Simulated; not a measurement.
Be₂Fe

```xyz
24
Lattice="5.8241 0.0000 0.0000 0.0000 5.8241 0.0000 0.0000 0.0000 5.8241" Properties=species:S:1:pos:R:3 pbc="T T T"
Be    0.7280    0.7280    0.7280
Be    3.6401    3.6401    0.7280
Be    3.6401    0.7280    3.6401
Be    0.7280    3.6401    3.6401
Be    2.1840    2.1840    0.7280
Be    5.0961    5.0961    0.7280
Be    5.0961    2.1840    3.6401
Be    2.1840    5.0961    3.6401
Be    2.1840    0.7280    2.1840
Be    5.0961    3.6401    2.1840
Be    5.0961    0.7280    5.0961
Be    2.1840    3.6401    5.0961
Be    0.7280    2.1840    2.1840
Be    3.6401    5.0961    2.1840
Be    3.6401    2.1840    5.0961
Be    0.7280    5.0961    5.0961
Fe    2.9120    0.0000    0.0000
Fe    0.0000    2.9120    0.0000
Fe    0.0000    0.0000    2.9120
Fe    2.9120    2.9120    2.9120
Fe    4.3681    1.4560    1.4560
Fe    1.4560    4.3681    1.4560
Fe    1.4560    1.4560    4.3681
Fe    4.3681    4.3681    4.3681
```

Space group Fd-3m; a generated structure, not necessarily the stable one; computed without spin polarisation.

Theory: DFT PBE, scalar-relativistic, plane waves, PAW.

The density is the valence pseudo-density of a PAW calculation; it isn't the true density close to the nuclei.

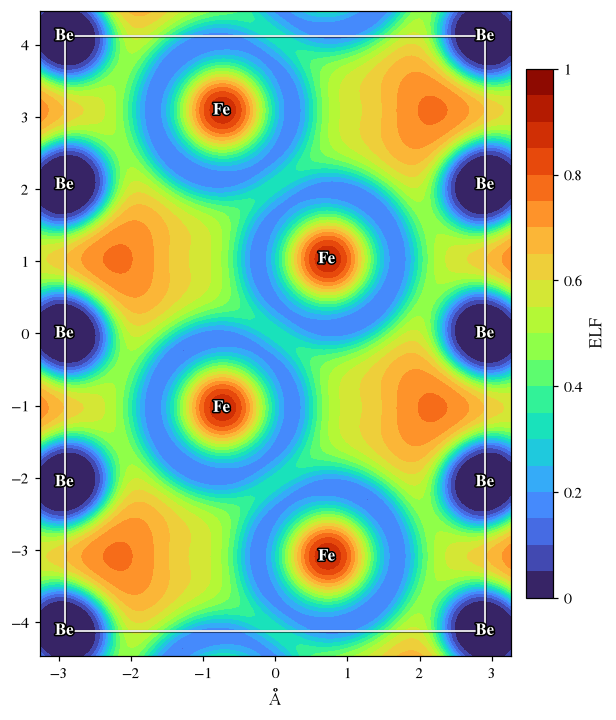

Figure 1. Electron localisation function on the (110) plane of the conventional cell.

**Interpret the plot.**

Atoms in the plane: Be and Fe.
Be–Be (2.06 Å): the ELF peaks at about 0.65 between the atoms.
Be–Fe (2.41 Å): the ELF is about 0.30 at the midpoint.
Fe–Fe (2.52 Å): the ELF is about 0.35 at the midpoint.
The ELF has a maximum of about 0.75 in the space between the atoms, 1.2 Å from four Be atoms, on no atom or two-centre bond.
The features right at Fe lie inside the PAW spheres, where the map follows smoothed inner orbitals and isn't to be read closely.

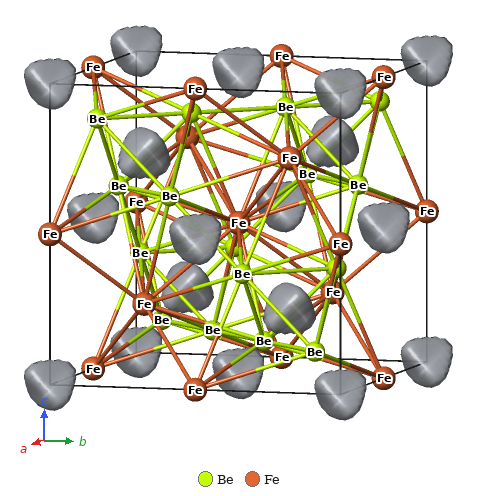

Figure 2. Isosurface of the electron localisation function at 0.7 (grey), seen slightly off an axis. Core shells and regions of very low density are left out. Sticks mark near contacts.

**What do the ELF domains correspond to?**

At this value the surface marks out eight pockets between the atoms, centred on no nucleus (multi-centre or interstitial), counted in one cell of 24 atoms. Regions shared between cells count once.

**Does the calculation give a band gap?**

It has no gap at the Fermi level in this calculation.

Time and hardware: the PBE cell relaxation behind this (6 atoms in its input) took 22 s of wall time on one thread of Arm Neoverse V1, with a peak memory of 0.36 GiB. The command was `dft run input.yaml --threads 1 --pin off --max-ram 2560MiB --backend cpu --events-out ev --progress --plain --runs-dir out`. The host was shared, so the time is rough. The program was a development build.
